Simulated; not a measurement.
**Mo: geometry relaxation**

- system: Mo (Im-3m, 1 atom in the cell)
- method: DFT, PBEsol, PAW with the program's default frozen-core files, scalar-relativistic, no spin polarisation

The structure was built on a prototype by a generator; it need not be a known phase. It belongs to a series of runs on one base structure; here: cell relaxed at zero pressure. Figures and captions count atoms from 1; the log counts them from 0 in places.

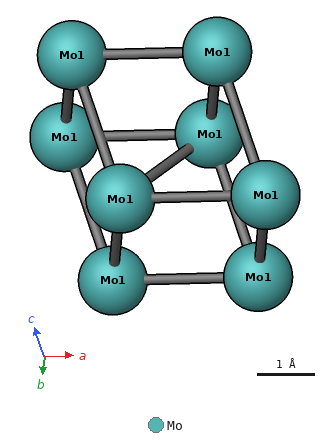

Figure 1. The starting structure (ball-and-stick view of the cell of the calculation, seen at an oblique angle; atoms are numbered from 1 in the order of the input). An atom can appear more than once, as a periodic image.

**Results in brief**

```csv
quantity,value
outcome,converged
space group (tolerance 0.01 Å),Im-3m (229)
electrons treated,14
free energy,−4897.4814 eV
Fermi energy,21.446 eV
pressure,0.00 GPa
final volume,15.33 Å³
largest force (length of the vector) at the end,under 0.001 eV/Å
final cell,"a = 2.711 Å, b = 2.711 Å, c = 2.711 Å, α = 109.47°, β = 109.47°, γ = 109.47°"
hardware,"1 thread of Intel Xeon (Granite Rapids), 192 GiB of memory available, shared host"
wall time,7.8 s
peak memory,0.41 GiB
```

**Input file**
```yaml
crystal:
  lattice:
    - [-1.5658111118, 1.5658111118, 1.5658111118]
    - [1.5658111118, -1.5658111118, 1.5658111118]
    - [1.5658111118, 1.5658111118, -1.5658111118]
  atoms:
    - { symbol: Mo, position: [0.0, 0.0, 0.0] }
kpoints:
  mp_grid: { grid: [23, 23, 23] }
scf:
  occupations: { method: fermi_dirac, width: 0.1 }
hamiltonian:
  xc: pbesol
  pseudopotentials: { kind: paw }
output:
  forces: true
  stress: true
  write_density: true
  write_potential: true
  elf: true
  volumetric_format: npy
relax:
  f_tol: 0.005
  max_steps: 40
  cell: {}
```

Run as:
```bash
dft run input.yaml --threads 1 --pin off --max-ram 3584MiB --backend cpu --events-out ev --progress --plain --runs-dir out
```

**What the program printed**
```
Engine: dft, x86_64-unknown-linux-gnu
Pseudopotentials: kind: paw
Pseudopotential: Mo, paw, valence charge 14, recommended cutoff 420 eV (normal), Mo.paw
Functional definition: PBEsol
  exchange = pbesol_x
  correlation = pbesol_c
Crystal: 1 atoms, lattice volume = 15.356 Å³
Basis set: ecut = 420 eV, 321 PW (Γ), exchange–correlation on 40×40×40 points (8 copies of the dense FFT grid, shifted against one another)
Bands: 11, of which v1, the nominal top of the filled ones, is band 7 counted from 1 (6 counted from 0)
Symmetry: 48 space group operations
Space group: Im-3m (ITA 229), of the structure as read, at distance tolerance 2.5e-5 Å
k-points: 364 of 12167
Non-local potential: Mo, projectors of the file, l = 0: 3, l = 1: 2, l = 2: 2, l = 3: 1
PAW form: soft (Blöchl's): semilocal exchange-correlation on the pseudo side does not see the compensation charge
PAW frozen core: Mo, regenerated for the run's functional, and the local potential with it (the file was generated under x = pbe(κ = 0.804, μ = 0.2195149727645171), c = pbe(β = 0.06672455060314922))
PAW one-centre angular grid: Mo, 590 points (default); XC on 64 Gauss nodes
Initial density: superposition of atomic densities (neutral atoms: chi_scale 0, normalization atom), corrected by the library's trained network
Initial wavefunctions: pseudopotential atomic-orbital guess
Functional: x = pbesol(κ = 0.804, μ = 0.12345679012345678), c = pbesol(β = 0.046)
SCF iter   1: F=—  HF=-4897.482760 eV  |F-HF|=—  |Δ(HF+E_count)|=         —  Δρ=6.16e-3  dr2=4.01e-3  ethr=1.77e-3  ⟨swp⟩=5.0  Hψ=23413  notcnv=0
preconditioner: auto → none  [metal: Δε(μ)=0.038 eV  Ē_g=8.505 eV  σ=0.100 eV  W_gap=0.09  n_scr=0 (ndim 8)  ℏωp=23.2 eV  f_vac=0.000  D(μ)=0.54/eV (n_scr^D=0)]
SCF iter   2: F=—  HF=-4897.481369 eV  |F-HF|=—  |Δ(HF+E_count)|=   1.39e-3  Δρ=2.29e-3  dr2=2.17e-4  ethr=2.86e-5  ⟨swp⟩=2.3  Hψ=8698  notcnv=0
SCF iter   3: F=—  HF=-4897.481346 eV  |F-HF|=—  |Δ(HF+E_count)|=   2.25e-5  Δρ=9.10e-4  dr2=3.28e-5  ethr=1.55e-6  ⟨swp⟩=1.0  Hψ=4000  notcnv=0
SCF iter   4: F=—  HF=-4897.481345 eV  |F-HF|=—  |Δ(HF+E_count)|=   8.08e-7  Δρ=4.45e-5  dr2=9.83e-8  ethr=2.34e-7  ⟨swp⟩=1.2  Hψ=4444  notcnv=0
iter 5 did not close the SCF: its close was put off for the readings that it lacked (scf_convergence_deferred on its scf_iter line)
SCF iter   5: F=-4897.481345 eV  HF=-4897.481345 eV  |F-HF|=2.23e-9  |Δ(HF+E_count)|=   6.71e-8  Δρ=5.47e-6  dr2=3.57e-9  ethr=7.02e-10  ⟨swp⟩=2.2  Hψ=5899  notcnv=0
SCF iter   6: F=-4897.481345 eV  HF=-4897.481345 eV  |F-HF|=2.00e-11  |Δ(HF+E_count)|=  9.35e-10  Δρ=9.98e-7  dr2=7.08e-11  ethr=2.55e-11  ⟨swp⟩=4.1  Hψ=18850  notcnv=0
SCF 1 converged in 6 iterations: F = -4897.481345 eV  dr2 = 7.08e-11
  greatest PAW one-centre occupation: 0.999 electrons in one spin orbital (limit 2), on the Mo atom at site 0 (counted from 0), in its partial waves of l = 0
relax step   1: F+E_penalty+E_count = -4897.48134532 eV  Δ(F+E_penalty+E_count) = +0.000e0 eV  max|allowed force component| = 0.000e0 eV/Å  Δτ_max = 0.0000 Å  P = -0.471 GPa  Ω = 15.356 Å³  (6 SCF iters, dr2 threshold 1.00e-7 eV, accepted)
Crystal: 1 atoms, lattice volume = 15.281 Å³
Initial density: handed on by an earlier stage of this run
Initial wavefunctions: those handed on with the density
iter 1 solved again at ethr=4.19e-8 eV; its pass at ethr=3.10e-3 eV (dr2=5.87e-6 eV) is discarded
SCF iter   1: F=—  HF=-4897.481259 eV  |F-HF|=—  |Δ(HF+E_count)|=         —  Δρ=2.87e-4  dr2=4.35e-6  ethr=4.19e-8  ⟨swp⟩=2.0  Hψ=27550  notcnv=0
preconditioner: auto → none  [metal: Δε(μ)=0.028 eV  Ē_g=8.533 eV  σ=0.100 eV  W_gap=0.07  n_scr=0 (ndim 8)  ℏωp=23.3 eV  f_vac=0.000  D(μ)=0.55/eV (n_scr^D=0)]
SCF iter   2: F=—  HF=-4897.481261 eV  |F-HF|=—  |Δ(HF+E_count)|=   1.53e-6  Δρ=1.43e-4  dr2=9.80e-7  ethr=3.10e-8  ⟨swp⟩=1.0  Hψ=4004  notcnv=0
SCF iter   3: F=-4897.481261 eV  HF=-4897.481261 eV  |F-HF|=3.18e-8  |Δ(HF+E_count)|=   6.20e-7  Δρ=1.65e-5  dr2=3.75e-8  ethr=7.14e-10  ⟨swp⟩=6.0  Hψ=22260  notcnv=0
SCF 2 converged in 3 iterations: F = -4897.481261 eV  dr2 = 3.75e-8
relax step   2: F+E_penalty+E_count = -4897.48126126 eV  Δ(F+E_penalty+E_count) = +8.407e-5 eV  max|allowed force component| = 0.000e0 eV/Å  Δτ_max = 0.0000 Å  P = +0.897 GPa  Ω = 15.281 Å³  energy of the carried Pulay correction = +1.316e-5 eV  (3 SCF iters, dr2 threshold 1.00e-7 eV, rejected (line search))
Crystal: 1 atoms, lattice volume = 15.330 Å³
iter 1 solved again at ethr=1.87e-8 eV; its pass at ethr=3.10e-3 eV (dr2=2.62e-6 eV) is discarded
SCF iter   1: F=—  HF=-4897.481387 eV  |F-HF|=—  |Δ(HF+E_count)|=         —  Δρ=1.89e-4  dr2=1.83e-6  ethr=1.87e-8  ⟨swp⟩=2.0  Hψ=27503  notcnv=0
preconditioner: auto → none  [metal: Δε(μ)=0.015 eV  Ē_g=8.506 eV  σ=0.100 eV  W_gap=0.04  n_scr=0 (ndim 8)  ℏωp=23.2 eV  f_vac=0.000  D(μ)=0.55/eV (n_scr^D=0)]
SCF iter   2: F=—  HF=-4897.481388 eV  |F-HF|=—  |Δ(HF+E_count)|=   4.82e-7  Δρ=9.19e-5  dr2=4.15e-7  ethr=1.30e-8  ⟨swp⟩=1.0  Hψ=4004  notcnv=0
SCF iter   3: F=—  HF=-4897.481388 eV  |F-HF|=—  |Δ(HF+E_count)|=   2.42e-7  Δρ=3.35e-6  dr2=3.80e-10  ethr=2.97e-9  ⟨swp⟩=1.0  Hψ=4004  notcnv=0
SCF iter   4: F=—  HF=-4897.481388 eV  |F-HF|=—  |Δ(HF+E_count)|=  4.07e-10  Δρ=5.54e-7  dr2=2.58e-11  ethr=1.00e-12  ⟨swp⟩=6.0  Hψ=16911  notcnv=0
SCF iter   5: F=-4897.481388 eV  HF=-4897.481388 eV  |F-HF|=3.64e-12  |Δ(HF+E_count)|=  5.46e-12  Δρ=1.89e-7  dr2=5.62e-12  ethr=1.00e-12  ⟨swp⟩=5.0  Hψ=14437  notcnv=0
SCF 3 converged in 5 iterations: F = -4897.481388 eV  dr2 = 5.62e-12
relax step   3: F+E_penalty+E_count = -4897.48138811 eV  Δ(F+E_penalty+E_count) = -4.279e-5 eV  max|allowed force component| = 0.000e0 eV/Å  Δτ_max = 0.0000 Å  P = -0.003 GPa  Ω = 15.330 Å³  energy of the carried Pulay correction = +4.539e-6 eV  (5 SCF iters, accepted)
Initial wavefunctions: pseudopotential atomic-orbital guess (no wavefunctions were taken with the density)
iter 1 solved again at ethr=2.63e-8 eV; its pass at ethr=3.10e-3 eV (dr2=3.69e-6 eV) is discarded
SCF iter   1: F=—  HF=-4897.481382 eV  |F-HF|=—  |Δ(HF+E_count)|=         —  Δρ=3.41e-6  dr2=2.35e-10  ethr=2.63e-8  ⟨swp⟩=3.2  Hψ=35313  notcnv=0
eigensolver tolerance schedule: the retry pair's looser diagonalisation over-reported the residual by 15697.23 of it (diagonalisation noise at 0.15 of the residual, at the tolerance the schedule requests for it); recorded, not acted on — ethr = c·dr2/N_el stays at c = 1.0e-1
SCF iter   2: F=—  HF=-4897.481382 eV  |F-HF|=—  |Δ(HF+E_count)|=   3.23e-7  Δρ=1.82e-6  dr2=6.58e-11  ethr=1.68e-12  ⟨swp⟩=2.5  Hψ=7141  notcnv=0
SCF iter   3: F=-4897.481382 eV  HF=-4897.481382 eV  |F-HF|=9.09e-13  |Δ(HF+E_count)|=  2.27e-11  Δρ=2.35e-7  dr2=2.24e-12  ethr=1.00e-12  ⟨swp⟩=4.1  Hψ=17142  notcnv=0
SCF 4 converged in 3 iterations: F = -4897.481382 eV  dr2 = 2.24e-12
relax step   4: F+E_penalty+E_count = -4897.48138237 eV  Δ(F+E_penalty+E_count) = +5.739e-6 eV  max|allowed force component| = 0.000e0 eV/Å  Δτ_max = 0.0000 Å  P = -0.003 GPa  Ω = 15.330 Å³  stress off target by 2.82e-3 GPa  SCF on the basis re-selected at this cell (its energy is not comparable with the rows above)  (3 SCF iters)
```

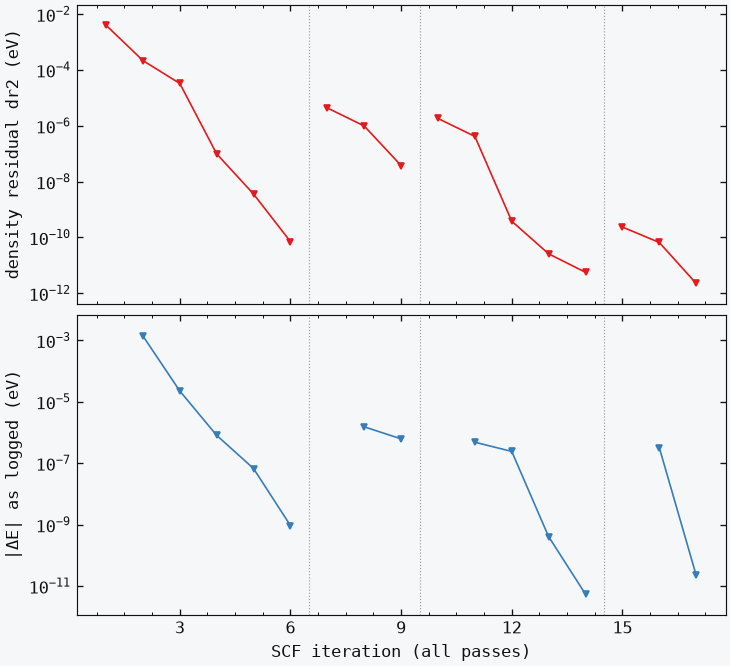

Figure 2. Convergence of the self-consistent field: density residual dr2 and size of the energy change against the SCF iteration. The dotted lines part the SCF passes of the relaxation: geometry steps, rejected trials and re-solves on a re-selected basis. The passes take 6, 3, 5 and 3 iterations.

```
basis re-selected at this cell: Δ(F+E_penalty+E_count) = +5.739e-6 eV, ΔP = +0.000 GPa vs the last step (what re-selecting the basis moved, of the pressure what is left beyond the Pulay correction that the steps carried, after the strain that the cell walked since its last selection, with what the two solves' SCF thresholds leave and, on support functions, any second-order correction that the steps lacked; it is no measure of the basis error at this ecutwfc). This SCF's stress stands 2.82e-3 GPa from its target on what of the cell is left free (relax.cell.stress_tol is 5.00e-2 GPa) and its largest allowed force component is 0.00e0 eV/Å (relax.f_tol is 5.00e-3 eV/Å): within both
SCF converged after 3 iterations
Free energy (F): -4897.481382 eV
Harris-Foulkes:  -4897.481382 eV  (|F-HF|=9.09e-13)
Internal energy: -4897.462281 eV  (E = F + TS)
E sigma→0 (E₀):  -4897.471831 eV
Entropy (-TS):   -0.019102 eV (-19.102 meV/atom)
Fermi energy:    21.446053 eV
--- Per-component energies (eV) ---
  E_band       = -49.856317
  E_kinetic    = 441.608312
  E_local      = -770.973189  (includes V_loc(G=0)·N_el)
  E_nonlocal   = 144.557195
  E_hartree    = 254.507319
  E_xc         = -182.713478
  E_vxc        = -228.882098  (∫ρ·V_xc dr)
  E_paw        = -3143.834940  (= ΣΔE_a)
  E_vpaw       = -145.181213  (= ΣTr[D̂ρ^β])
  E_aug_tail   = 0.000041  (compensation charges beyond the density's cutoff)
  E_ewald      = -1640.822840
  E_core_change = 0.209299  (= ΣΔE_core)
  E_smearing   = -0.019102  (= −TS)
  E_closure    = 0.000000  (closes the sum)
  Σ components = -4897.481382   (vs F -4897.481382, Δ=0.00e0)
--- Forces (eV/Å), atoms counted from 1 ---
  atom   1  Mo    -0.00000000     0.00000000    -0.00000000
  max |Σ_I F_I| component: 4.52e-32 eV/Å
--- Stress (GPa, compression-positive) ---
       -0.002823       0.000000       0.000000
       -0.000000      -0.002823       0.000000
        0.000000      -0.000000      -0.002823
  P = ⅓ Tr σ = -0.0028 GPa (-0.028 kbar)
--- Band table (eV; the first three rows and the last of 364) ---
  k-point 0: bands = ["-39.7492", "-12.9824", "-12.9824", "-12.9824", "14.1162", "20.0478", "20.0478", "20.0478", "23.1315", "23.1315", "36.1433"]
  k-point 1: bands = ["-39.7440", "-13.0124", "-12.9916", "-12.9826", "14.2026", "19.9983", "20.0405", "20.1290", "23.0554", "23.1326", "36.2099"]
  k-point 2: bands = ["-39.7287", "-13.0994", "-13.0183", "-12.9833", "14.4541", "19.8569", "20.0107", "20.3703", "22.8662", "23.1378", "36.3876"]
  k-point 363: bands = ["-39.2617", "-14.0123", "-14.0069", "-14.0069", "15.8602", "15.8760", "25.4328", "25.4328", "25.5308", "30.4899", "30.7928"]
--- Relaxed structure (3 steps of the walk, 2 accepted, 1 SCFs on fresh bases) ---
  F+E_penalty+E_count = -4897.48138237 eV   max|allowed force component| = 0.000e0 eV/Å   (the final SCF, on the basis selected at the relaxed cell)
  cell:  # Å, volume = 15.3302 Å³
    - [-1.5649342757128604, 1.5649342757128604, 1.5649342757128604]
    - [1.5649342757128604, -1.5649342757128604, 1.5649342757128604]
    - [1.5649342757128604, 1.5649342757128604, -1.5649342757128604]
  atoms:
    - { symbol: Mo, position: [0.0, 0.0, 0.0] }
```

**File rho_z.tsv**
```
# z_ang	rho[e/angstrom^3]
# format = dft-planar-average/11
# lattice	-1.564934276	1.564934276	1.564934276
# lattice	1.564934276	-1.564934276	1.564934276
# lattice	1.564934276	1.564934276	-1.564934276
# sites	1
# site	42	0.000000000	0.000000000	0.000000000
0.000000	1.628783e0
0.135527	1.592993e0
0.271055	1.484385e0
0.406582	1.306276e0
0.542109	1.079232e0
0.677636	8.415900e-1
0.813164	6.337305e-1
0.948691	4.813815e-1
1.084218	3.888753e-1
1.219746	3.439048e-1
1.355273	3.310619e-1
1.490800	3.439048e-1
1.626327	3.888753e-1
1.761855	4.813815e-1
1.897382	6.337305e-1
2.032909	8.415900e-1
2.168437	1.079232e0
2.303964	1.306276e0
2.439491	1.484385e0
2.575018	1.592993e0
```

**File v_z.tsv**
```
# z_ang	v_es[eV]	v_tot[eV]
# format = dft-planar-average/11
# xc	pbesol
# density_cutoff_ev	1680
# datasets	Mo=:simpson_from_first_knot:soft:shift=-753884
# lattice	-1.564934276	1.564934276	1.564934276
# lattice	1.564934276	-1.564934276	1.564934276
# lattice	1.564934276	1.564934276	-1.564934276
# sites	1
# site	42	0.000000000	0.000000000	0.000000000
0.000000	-2.537884e0	-1.827517e1
0.135527	-2.007826e0	-1.764898e1
0.271055	-4.661711e-1	-1.581546e1
0.406582	1.947681e0	-1.291946e1
0.542109	5.015172e0	-9.211196e0
0.677636	8.444909e0	-5.044672e0
0.813164	1.187956e1	-8.665973e-1
0.948691	1.492980e1	2.841022e0
1.084218	1.725308e1	5.656708e0
1.219746	1.865380e1	7.340537e0
1.355273	1.911158e1	7.885421e0
1.490800	1.865380e1	7.340537e0
1.626327	1.725308e1	5.656708e0
1.761855	1.492980e1	2.841022e0
1.897382	1.187956e1	-8.665973e-1
2.032909	8.444909e0	-5.044672e0
2.168437	5.015172e0	-9.211196e0
2.303964	1.947681e0	-1.291946e1
2.439491	-4.661711e-1	-1.581546e1
2.575018	-2.007826e0	-1.764898e1
```

**Trajectory as extended XYZ (Å, eV, eV/Å), 4 frames, from step=1 to step=4**
```
1
Lattice="-1.5658 1.5658 1.5658 1.5658 -1.5658 1.5658 1.5658 1.5658 -1.5658" Properties=species:S:1:pos:R:3:forces:R:3 step=1 energy=-4897.48135 pressure_GPa=-0.47
Mo    0.0000    0.0000    0.0000    0.0000   0.0000   0.0000
1
Lattice="-1.5633 1.5633 1.5633 1.5633 -1.5633 1.5633 1.5633 1.5633 -1.5633" Properties=species:S:1:pos:R:3:forces:R:3 step=2 energy=-4897.48126 pressure_GPa=0.90 accepted=F
Mo    0.0000    0.0000    0.0000    0.0000   0.0000   0.0000
1
Lattice="-1.5649 1.5649 1.5649 1.5649 -1.5649 1.5649 1.5649 1.5649 -1.5649" Properties=species:S:1:pos:R:3:forces:R:3 step=3 energy=-4897.48139 pressure_GPa=-0.00
Mo    0.0000    0.0000    0.0000    0.0000   0.0000   0.0000
1
Lattice="-1.5649 1.5649 1.5649 1.5649 -1.5649 1.5649 1.5649 1.5649 -1.5649" Properties=species:S:1:pos:R:3:forces:R:3 step=4 energy=-4897.48138 pressure_GPa=-0.00
Mo    0.0000    0.0000    0.0000    0.0000   0.0000   0.0000
```

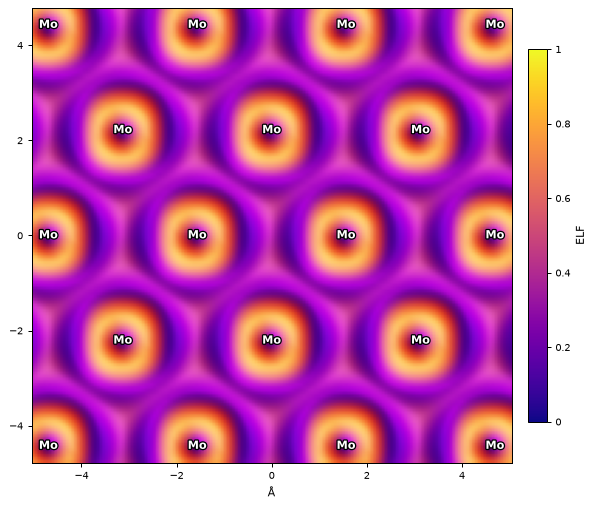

Figure 3. ELF on the (011̄) plane of the conventional cell. Atoms in the plane: Mo. Mo–Mo (2.71 Å): the ELF is about 0.30 at the midpoint (no localised pair between them). The strong features right at Mo lie inside the PAW spheres (semicore, d or f shells) and say nothing about bonding. Core electrons are frozen (PAW), so the fields are smoothed inside the atomic spheres.

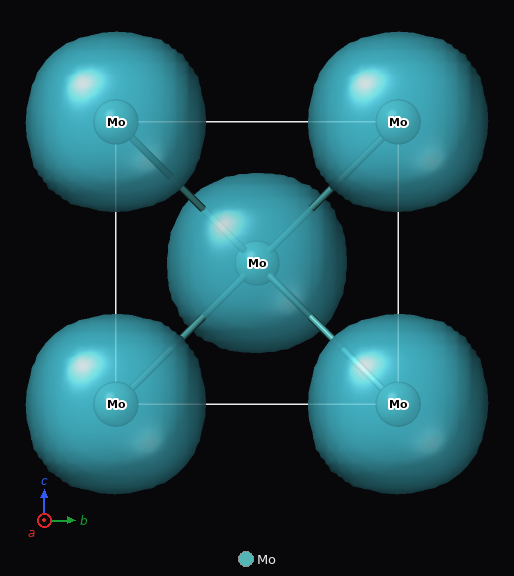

Figure 4. Isosurface of the valence charge density (pseudo) at 0.6 e/Å³ (cyan), seen along the a axis. Sticks mark near contacts. The outline is the cell set on symmetry axes. At this value the density breaks into separate islands; it holds about 75 % of the electrons treated as valence (semicore included). It is pinched off along the Mo–Mo (2.71 Å) contacts. On the grid the lowest density along these lines, outside the cores, is 0.39 e/Å³ (Mo–Mo, 2.71 Å).
